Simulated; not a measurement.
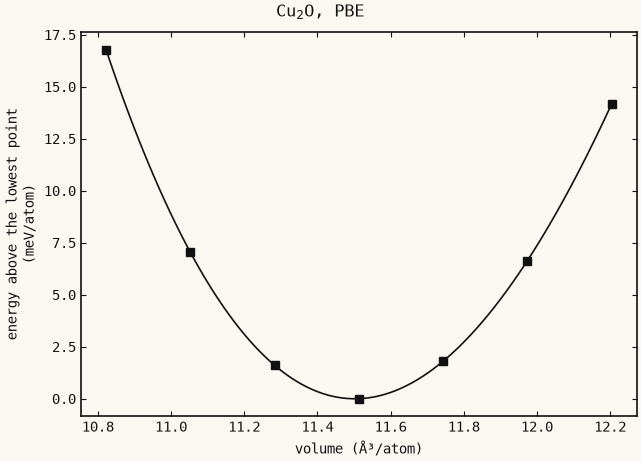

The figure shows the energy above the lowest point against volume for Cu₂O, space group Fm-3m (No. 225) (one of a set of cubic test structures, which need not be the stable phase).

How it was computed, with a development build: equation of state of a cubic crystal from periodic Kohn-Sham density functional theory without spin, third-order Birch-Murnaghan fit to the free energies; pressure corrected for the finite basis. Level: PBE.

structure type antifluorite; atoms in cell 3; space group number 225; lattice centring face-centred primitive; k mesh 12×12×12; occupation method Fermi–Dirac; occupation width 0.06123 eV; wave cutoff 420 eV; datasets soft-1 PAW; density tolerance 1e−07 eV; bands 26; density cutoff ratio 4; search for lower states default.

From this curve and the settings, what does the calculation give for the pressure at the same points?

The pressure falls from 8.4 GPa at volume 10.82 Å³/atom to −6.1 GPa at 12.20 Å³/atom, and changes sign near 11.50 Å³/atom.

```json
{"volume (Å³/atom)": "10.82", "pressure (GPa)": "8.4"}
{"volume (Å³/atom)": "11.05", "pressure (GPa)": "5.2"}
{"volume (Å³/atom)": "11.28", "pressure (GPa)": "2.4"}
{"volume (Å³/atom)": "11.51", "pressure (GPa)": "-0.1"}
{"volume (Å³/atom)": "11.74", "pressure (GPa)": "-2.4"}
{"volume (Å³/atom)": "11.97", "pressure (GPa)": "-4.3"}
{"volume (Å³/atom)": "12.20", "pressure (GPa)": "-6.1"}
```

Limits of the calculation: cubic model structure, not the ambient form; modest k-mesh, values are not fully converged in k.
